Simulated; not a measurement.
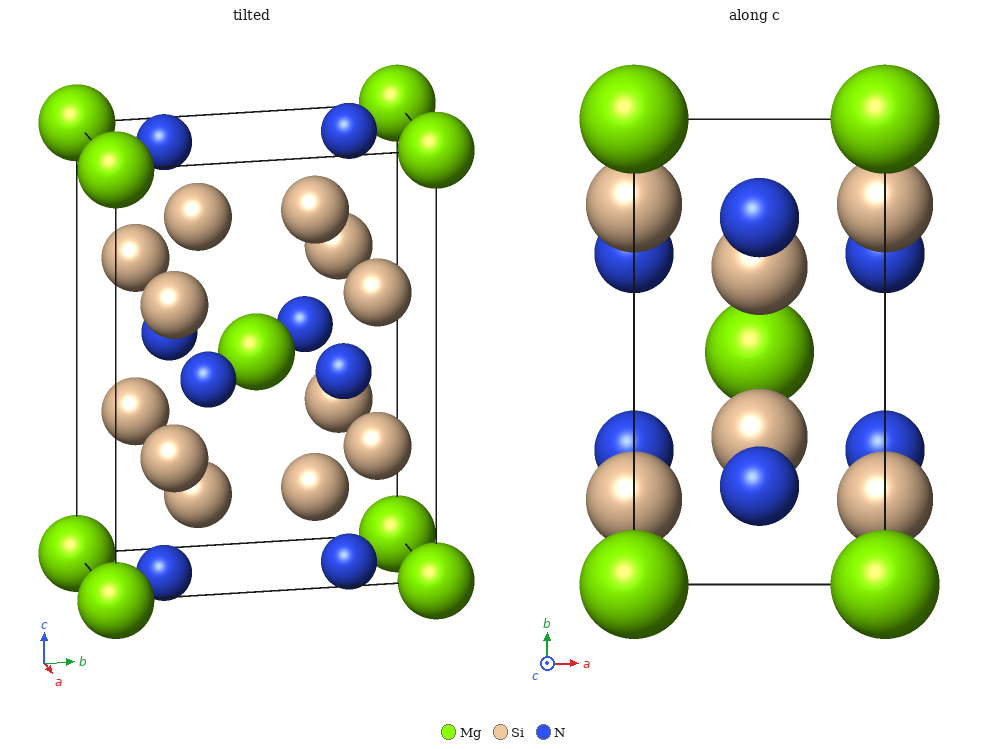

An orthographic spheres-only view of the structure, slightly off an axis and along the c axis. Lines trace the edges of the conventional unit cell. Cell: a = 3.56 Å, b = 6.60 Å, c = 8.99 Å, α = 90.00°, β = 90.00°, γ = 90.00°.

Starting structure: a structure type filled with these elements by a generator (whether the compound takes this form wasn't checked). Earlier steps of the study may have refined or changed the cell and positions. The program was used for an electronic-structure calculation on it.

### State composition, symmetry and coordination.

The solid is MgSi4N2. It takes space group Immm (No. 71) on a body-centred orthorhombic lattice. One cell contains 2 Mg, 8 Si, 4 N, 14 atoms in all. The Mg atoms are each bonded to twelve Si and four N (about 3.2 Å to Si, 2.3 Å to N). Each Si has three Mg, three Si and one N (about 3.2 Å to Mg, 2.4 Å to Si, 1.7 Å to N). The coordination shell of N holds two Mg and two Si in a distorted tetrahedral arrangement (about 2.3 Å to Mg, 1.7 Å to Si).

Theory: DFT PBE, scalar-relativistic, plane waves, PAW. Numerical settings: E_cut = 420 eV, k-points about 0.17 Å⁻¹ apart, Gaussian smearing of 0.1 eV, no spin polarisation.

### What is the band gap, if any?

No gap: in this calculation bands cross the Fermi level.

### List the Bader charges.

Mg +1.68 e; Si +0.71 e; N -2.25 e.

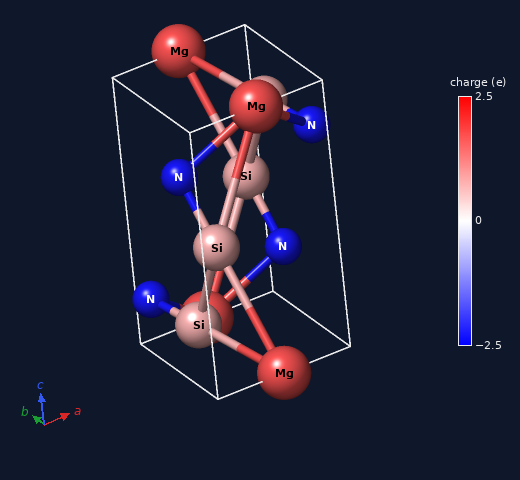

The atoms coloured by those charges. The run's cell of 7 atoms is drawn in a reduced setting, so axes and origin can differ from the first picture.

### Can this geometry be taken as optimised?

Yes. All forces vanish to within 0.01 eV/Å. The pressure is 0.0 GPa, close to zero.

Time and hardware: the PBE single point behind this (7 atoms in its input) took 4.2 min (wall time) on one thread of Arm Neoverse V1, with a peak memory of 1.3 GiB. Command: `dft run input.yaml --threads 1 --pin off --max-ram 2560MiB --backend cpu --events-out ev --progress --plain --runs-dir out`. The host was shared, and the program was a development build.
